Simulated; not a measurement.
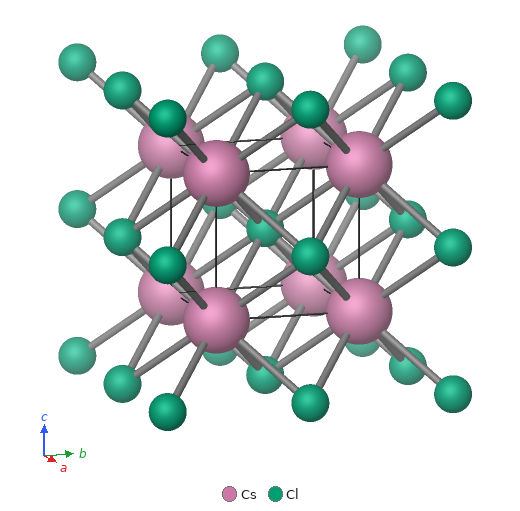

An orthographic ball-and-stick view of the structure, slightly off an axis. Thin lines show the simulation cell, with boundary atoms drawn in all their periodic places. Periodic images bonded to atoms of the box are shown as well.

```yaml
crystal:
  lattice:
    - [3.83134, 0.00000, 0.00000]
    - [0.00000, 3.83134, 0.00000]
    - [0.00000, 0.00000, 3.83134]
  atoms:
    - { symbol: Cs, position: [0.00000, 0.00000, 0.00000] }
    - { symbol: Cl, position: [0.50000, 0.50000, 0.50000] }
```

Computed with DFT, PAW plane waves, PBE, spin-orbit. Settings: an energy cutoff of 420 eV, the zone sampled with 7×7×7 points, Fermi-Dirac smearing of 0.1 eV, no moments seeded, so the run stays non-magnetic, spinor wavefunctions.

### Give the Bader charge of each element.

Cs +0.80 e; Cl -0.80 e. The transfer is large, as in an ionic solid.

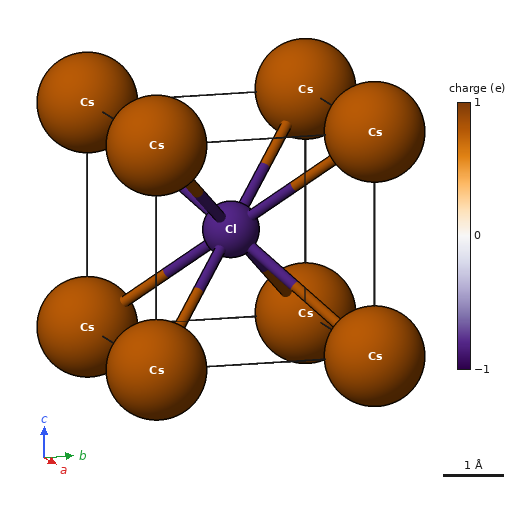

The atoms coloured by those charges.

Shown is a generated cell, made by putting these elements into a known structure type (the compound may or may not exist in this form), as it stood before any relaxation. A calculation with the program used it as input.

At this level of theory the cell isn't at rest (compressed, at 8 GPa), so its distances can differ from those at equilibrium, the more so the softer the solid.

The run behind this (2 atoms in its input) took 14 s (wall time) on 2 threads (processor not recorded). The program was a development build.
